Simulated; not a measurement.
System: Hf, space group P6/mmm (No. 191).

The given structure:
```yaml
crystal:
  lattice:
    - [4.85798, 0.00000, 0.00000]
    - [-2.42899, 4.20713, 0.00000]
    - [0.00000, 0.00000, 3.02788]
  atoms:
    - { symbol: Hf, position: [0.00000, 0.00000, 0.00000] }
    - { symbol: Hf, position: [0.33333, 0.66667, 0.50000] }
    - { symbol: Hf, position: [0.66667, 0.33333, 0.50000] }
```

Input of one of the runs behind the figure:
```
crystal:
  lattice:
    - [4.7923197913, 0.0, 0.0]
    - [-2.3961598956, 4.1502706823, 0.0]
    - [0.0, 0.0, 2.9869580782]
  atoms:
    - { symbol: Hf, position: [1.0, 1.0, 1.0] }
    - { symbol: Hf, position: [0.3333333333, 0.6666666667, 0.5] }
    - { symbol: Hf, position: [0.6666666667, 0.3333333333, 0.5] }
hamiltonian:
  xc: lda
  pseudopotentials:
    kind: paw
    paw:
      Hf: "pseudopotentials/Hf.paw"
basis:
  ecutwfc: 420
  fft_grid_basis: typed
kpoints:
  mp_grid: { grid: [9, 9, 12], shift: [0, 0, 0] }
magnetization:
  spin_polarized: false
scf:
  occupations: { method: fermi_dirac, width: 0.1 }
  lower_state_search: "off"
output:
  stress: true
```

Calculation: plane-wave DFT, scalar-relativistic PAW made under PBE with cores redone for the functional, no dispersion; the given relaxed cell is scaled uniformly, energy at zero smearing counts from the unscaled cell, pressure at the given Fermi-Dirac smearing is positive in compression. Level: LDA, no spin polarisation.

wave cutoff 420 eV; smearing width 0.1 eV; k mesh 9×9×12.

V(given) is 20.63 Å³/atom.

What does the calculation give for the energy change per atom and pressure against V/V(given)? The V/V(given) takes the values 0.88, 0.92, 0.96, 1.00, 1.04, 1.08, 1.12.

A third-order Birch–Murnaghan fit gives V0 = 20.61 Å³/atom, B0 = 122 GPa and B′ = 3.6. The energy change per atom is 136 meV at V/V(given) 0.88 and 96 meV at 1.12; the lowest computed point is at V/V(given) 1.00 (0 meV), and no other minimum shows. The pressure falls from 19.60 GPa at V/V(given) 0.88 to −11.20 GPa at 1.12, and changes sign near 1.00.

```csv
V/V(given),energy change per atom (meV),pressure (GPa)
0.88,136,19.60
0.92,56,11.81
0.96,13,5.36
1.00,0,0.01
1.04,12,-4.44
1.08,46,-8.13
1.12,96,-11.20
```

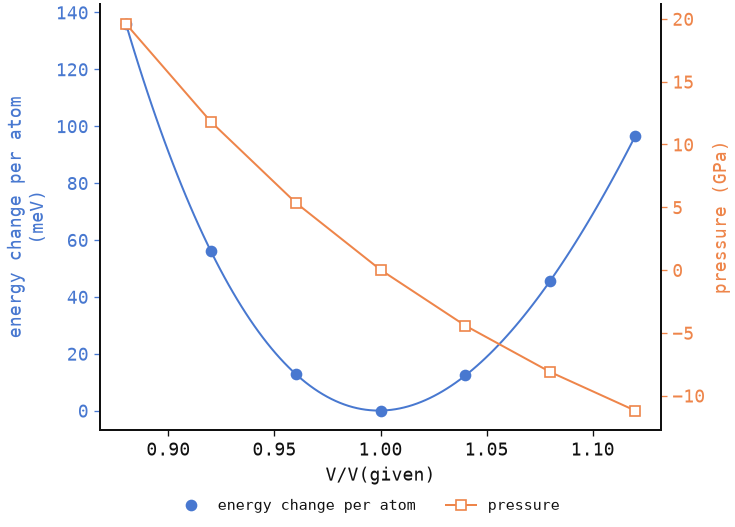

Timing: 7 timed runs behind this (inputs of 3 atoms) took 6.7 to 9 s of wall time each (median 8.1 s), on 2 threads of Arm Neoverse V1. The hosts were shared, and the program was a development build.
